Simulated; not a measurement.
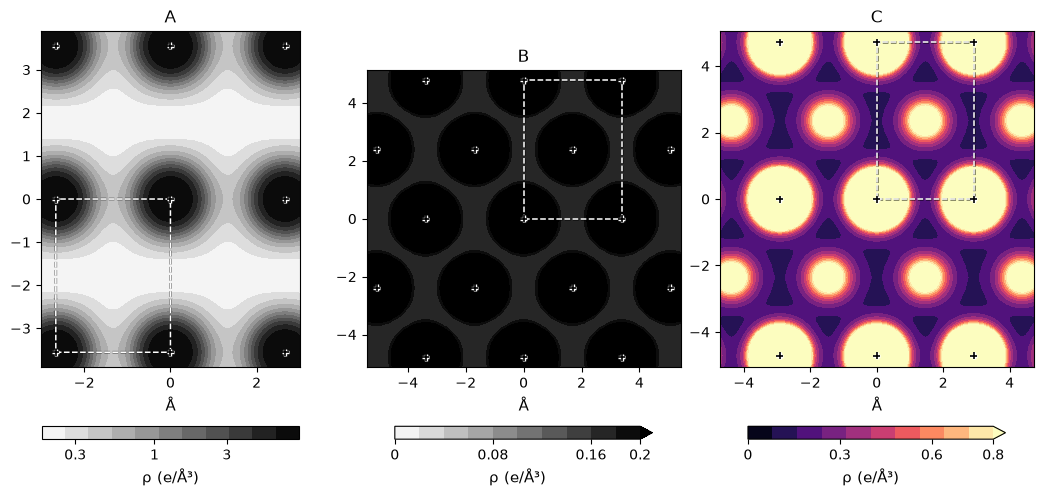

The valence charge density (pseudo) of 3 systems, each on a plane through atoms (crosses mark nuclei in the plane).

Theory: DFT, r2SCAN, plane waves (500 eV) with PAW, scalar-relativistic.

System 1: Ag, the (100) plane of the conventional cell. Space group P6₃/mmc; set up as Ag, hcp; a generated structure, not necessarily the stable one.

```
Ag
1.0
     2.91523    0.00000    0.00000
    -1.45762    2.52466    0.00000
     0.00000    0.00000    4.71455
Ag
2
Direct
  0.33333 0.66667 0.25000
  0.66667 0.33333 0.75000
```

System 2: Ir, the (010) plane of the conventional cell. Space group Cmcm; set up as Ir, beta-Sn type; a generated structure, not necessarily the stable one; a base cell at its own volume; computed without spin polarisation.

```yaml
crystal:
  lattice:
    - [0.35095, 0.35095, 2.61259]
    - [-4.63948, 4.63948, 0.00000]
    - [-2.46921, -2.46921, 0.66354]
  atoms:
    - { symbol: Ir, position: [0.00000, 0.64703, 0.25000] }
    - { symbol: Ir, position: [0.50000, 0.14703, 0.25000] }
    - { symbol: Ir, position: [0.00000, 0.35297, 0.75000] }
    - { symbol: Ir, position: [0.50000, 0.85297, 0.75000] }
```

System 3: Ti, the (011) plane of the conventional cell. Space group Im-3m; set up as Ti, bcc; a generated structure, not necessarily the stable one; changed on purpose from its base cell (volume × 1.12); computed pressure about −10 GPa in this cell; computed without spin polarisation.

```
Ti
1.0
     3.38163    0.00000    0.00000
     0.00000    3.38163    0.00000
     0.00000    0.00000    3.38163
Ti
2
Direct
  0.00000 0.00000 0.00000
  0.50000 0.50000 0.50000
```

Which map belongs to which system?

Panel A is system 2, Ir: the plane holds Ir. Ir–Ir (2.66 Å): ρ is about 0.49 e/Å³ halfway. Panel B is system 3, Ti: the plane holds Ti. Ti–Ti (2.93 Å): the density is about 0.16 e/Å³ at the midpoint. Panel C is system 1, Ag: the plane holds Ag. Ag–Ag (2.92 Å): ρ at the midpoint is about 0.2 e/Å³.

Run times: 3 timed runs behind this needed 5.3 to 70 s of wall time each, on one thread of Intel Xeon Platinum 8259CL (Skylake/Cascade Lake). Launch command: `dft run input.yaml --threads 1 --pin off --max-ram 3584MiB --backend cpu --events-out ev --progress --plain --runs-dir out`. The hosts were shared, so the times are rough. The program was a development build.
